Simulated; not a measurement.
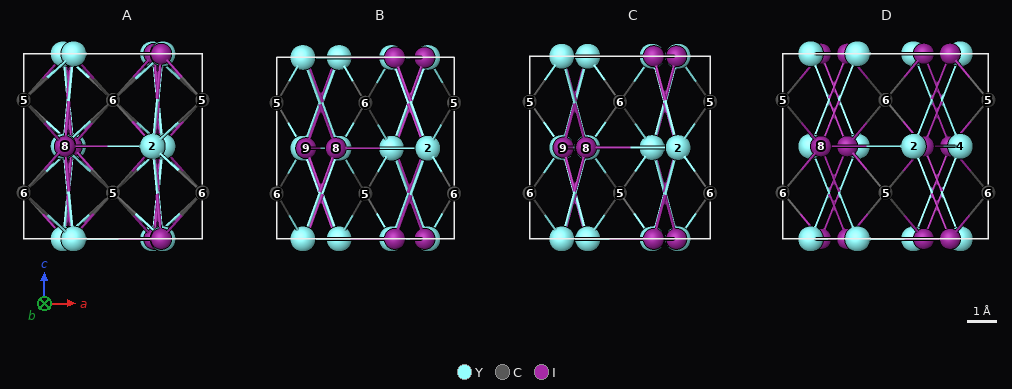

4 geometries from one relaxation of crystalline Y₂CI₂ (built on the K2ZnO2-72 type type), in shuffled order. Style: ball-and-stick. Shown: the conventional cell (2 times the calculation's cell), along the b axis. Lengths and directions refer to the drawn axes.

The calculation used DFT, PBEsol, plane waves, PAW. (plane-wave cutoff 420 eV; k-point mesh 4 × 4 × 4; occupations fermi dirac; smearing width 0.03 eV; no spin polarisation; cell and atoms relaxed; force threshold 0.01 eV/Å; at most 120 steps)

> Put them in the order of the run, from the start to the converged end.

D, A, C, B. They are steps 0, 4, 9, 25, at +1626 meV per atom, +1070 meV per atom, +63.6 meV per atom relative to the last. The largest moves relative to the cell, 1.58 Å, are those of Y atoms. Largest moves by element: Y 1.58 Å, I 1.44 Å. C stays in place. The drawn cell changes as follows: a 7.159 → 6.174 Å (−13.8 %), b 12.498 → 14.359 Å (+14.9 %), c 6.446 → 6.315 Å (−2.0 %); the volume changes by −2.9 %. Some distances before and after: Y–Y 6.451 → 3.240 Å, I–I 3.582 → 6.461 Å, C–Y 3.606 → 2.262 Å, C–I 2.409 → 3.596 Å. New near contacts form: C–Y (3.61 → 2.26 Å), I–Y (4.00 → 3.19 Å). Near contacts open: C–I (2.41 → 3.60 Å). Bond angles that change, for instance: I–Y–I 108.0° → 65.6°, I–Y–I 108.9° → 68.3°, Y–I–Y 66.8° → 101.3°. The space group stays Ibam (No. 72). After 21 accepted moves (25 points after the start) the energy has fallen by 1626 meV per atom. Largest force component: 0.82 eV/Å at the start, 0.0043 eV/Å at the end. The pressure goes from −5.49 to 0.01 GPa. The line search rejected the trial steps at points 15, 16 of the run, counted from 0. At 2 points the geometry stayed and the basis and grid were re-selected for the new cell (energy shift of 1.4 meV per atom at most each time). Cost: 3.3 min on 2 threads of AMD EPYC 7R13 Processor (Zen 3), with other jobs on the host, peak memory 1 GiB.
